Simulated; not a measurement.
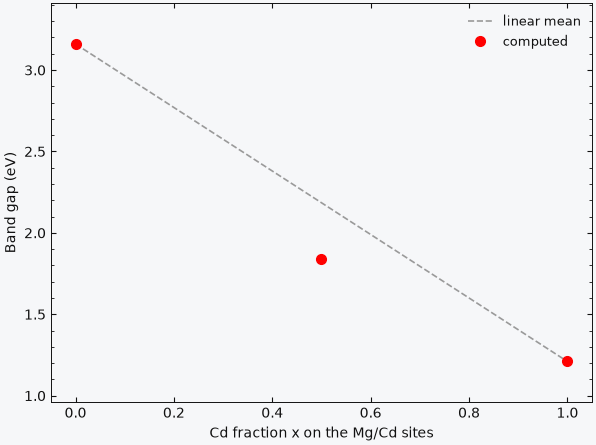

Band gap against composition for ordered alloys between MgTe (x = 0) and CdTe (x = 1) on the wurtzite lattice, each cell relaxed with r2SCAN. Gaps are the smallest over the k points computed, and direct or indirect in the zone of each ordered cell. r2SCAN, built-in PAW set, no spin polarisation, no spin-orbit coupling.

How large is the bowing?

With b = (linear mean − gap)/[x(1 − x)], the cells give 1.4 eV for MgCdTe2 (P3m1).

```csv
cell,x,atoms,space group,volume (Å³/atom),gap (eV),kind
MgTe,0.00,4,P6_3mc,33.82,3.16,direct
MgCdTe2,0.50,4,P3m1,34.55,1.84,direct
CdTe,1.00,4,P6_3mc,35.32,1.21,direct
```

The end compounds differ by 1.5 % in lattice parameter (cube root of the volume). Small ordered cells aren't random alloys; their gaps depend on the ordering. Spin-orbit coupling is left out, which matters for Te. The PAW data sets were made with another functional. LDA, GGA and most meta-GGA functionals understate gaps. MgCdTe2: the cell was built by a generator and needn't be a form met in nature. The usual form of CdTe is zincblende.

Time and hardware: 3 timed runs behind this (r2SCAN single point; inputs of 4 atoms) needed 6.8 to 27 s of wall time each, on 2 to 4 threads of various Arm Neoverse and Intel Xeon processors. The hosts were shared with other jobs. The program was a development build.
